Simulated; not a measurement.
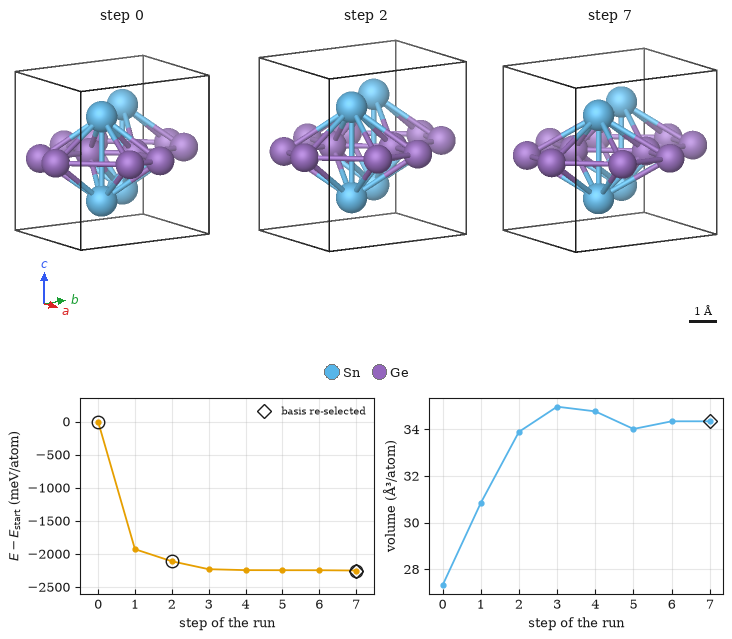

Frames of a relaxation of a crystal of Sn2Ge3 (a generated structure, set up in P6/mmm) (coarse preliminary run), marked on the history of the run. The picture is a ball-and-stick view of the cell of the calculation, seen slightly off an axis.

Level of theory: DFT PBE, scalar-relativistic, plane waves, PAW.

Input
```yaml
crystal:
  lattice:
    - [7.30528771, 0.0, 0.0]
    - [-3.65264385, 6.32656474, 0.0]
    - [0.0, 0.0, 5.9085683]
  atoms:
    - { symbol: Sn, position: [0.33333333, 0.66666667, 0.23435129] }
    - { symbol: Sn, position: [0.66666667, 0.33333333, 0.23435129] }
    - { symbol: Sn, position: [0.66666667, 0.33333333, 0.76564871] }
    - { symbol: Sn, position: [0.33333333, 0.66666667, 0.76564871] }
    - { symbol: Ge, position: [0.382211, 0.0, 0.5] }
    - { symbol: Ge, position: [0.0, 0.382211, 0.5] }
    - { symbol: Ge, position: [0.617789, 0.617789, 0.5] }
    - { symbol: Ge, position: [0.617789, 0.0, 0.5] }
    - { symbol: Ge, position: [0.0, 0.617789, 0.5] }
    - { symbol: Ge, position: [0.382211, 0.382211, 0.5] }
basis:
  ecutwfc: 420
kpoints:
  mp_grid: { grid: [3, 3, 4] }
hamiltonian:
  xc: pbe
scf:
  occupations: { method: gaussian, width: 0.1 }
  lower_state_search: "off"
output:
  forces: true
  stress: true
  eigenvalues: true
relax:
  adjacent_minimum: "off"
  f_tol: 0.04
  max_steps: 70
  cell: { stress_tol: 0.4 }
```

Launched with:
```bash
dft run input.yaml --threads 1 --pin off --max-ram 2560MiB --backend cpu --events-out ev --progress --plain --runs-dir out
```

Describe the path.

Answer. After 6 accepted moves (7 points after the start) the energy has fallen by 2251 meV per atom. Largest force component: 27 eV/Å at the start, 0.024 eV/Å at the end. The pressure goes from 40.20 to 0.11 GPa. At 1 point the geometry stayed and the basis and grid were re-selected for the new cell (energy shift of 4.1 meV per atom at most each time). The largest moves relative to the cell, 0.41 Å, are those of Ge5, Ge6, Ge7, Ge8, Ge9 and Ge10. Ge10 goes along [−1 −1 0]. Largest moves by element: Ge 0.41 Å, Sn 0.07 Å. The drawn cell changes as follows: a = b 7.305 → 8.055 Å (+10.3 %), c 5.909 → 6.112 Å (+3.4 %); the volume changes by +25.8 %. Some distances before and after: Ge5–Ge8 1.721 → 2.721 Å, Sn1–Ge10 2.766 → 3.109 Å, Sn1–Sn4 2.769 → 3.010 Å, Ge5–Ge10 2.792 → 2.667 Å. The space group stays P6/mmm (No. 191). Energy changes below include the shifts from bases selected anew. From step 0 to 2: Ge atoms move most (0.22 Å), volume +24.1 %, energy −2111 meV per atom. From step 2 to 7: Ge atoms move most (0.18 Å), volume +1.3 %, energy −139 meV per atom.

```
step  E − E(0), meV/atom  largest force component, eV/Å  pressure, GPa  volume, Å³/atom                      note
   0                0.00                        27.0015          40.20           27.308                          
   1            -1928.44                         4.6533           8.88           30.838                          
   2            -2111.30                         2.7851           3.49           33.893                          
   3            -2231.05                         0.7517           0.07           34.972                          
   4            -2245.06                         0.0840          -0.41           34.771                          
   5            -2246.22                         0.1398           0.38           34.016                          
   6            -2246.62                         0.0237          -0.10           34.345                          
   7            -2250.73                         0.0236           0.11           34.345  same geometry, new basis
```

Run time: the PBE cell relaxation behind this (10 atoms in its input) took 2.2 min (wall time) on one thread of Arm Neoverse V1, with a peak memory of 0.65 GiB. The host was shared with other jobs. The program was a development build.
